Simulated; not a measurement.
Structure (in its standard cell), the end point of a relaxation with DFT, revPBE, plane waves (420 eV) with PAW, scalar-relativistic; the starting structure was generated, so it need not be a known form of this composition:

```
CELL_PARAMETERS angstrom
4.70146 0.00000 0.00000
-2.35073 4.07159 0.00000
0.00000 0.00000 2.61792
ATOMIC_POSITIONS crystal
W 0.00000 0.00000 0.00000
W 0.33333 0.66667 0.50000
W 0.66667 0.33333 0.50000
```

**What does the kinematic electron diffraction pattern along [101] look like at 200 kV (B = 0.3 Å²)?**

The spots form a centred rectangular net whose two shortest vectors correspond to d = 4.07 Å and 2.20 Å, 74.3° apart. They are 0 1 0 (itself too weak to see) and 1 0 -1. The pattern has symmetry 2mm. Reflections such as 0 1 0, 0 2 0, 2 -2 -2 are allowed by the space group alone, but for these atoms absent or too weak to see.

Strongest reflections with d > 0.80 Å, one of each family (|F|² from tabulated Gaussian fits of the electron scattering factors, times a small damping for the curvature of the Ewald sphere):

```
    hkl  d (Å)  I (strongest = 100)
 1 0 -1  2.202                  100
  0 3 0  1.357                   89
2 -1 -2  1.144                   60
 1 2 -1  1.327                   38
 2 2 -2  0.875                   29
 1 3 -1  1.037                   21
```

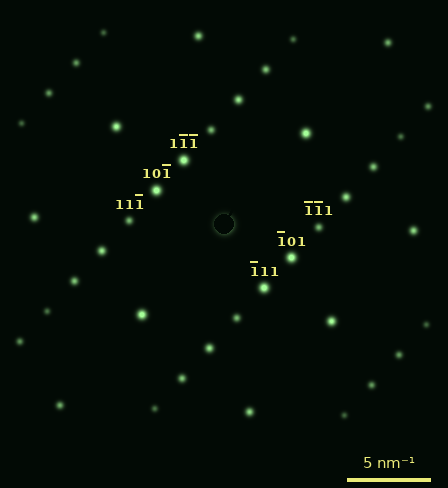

Calculated pattern, seen from the source side with [101] pointing towards the source.

Time and hardware: the revPBE relaxation behind this (3 atoms in its input) took 14 s (wall time) on 2 threads of Arm Neoverse V1. The host was shared, and the program was a development build.
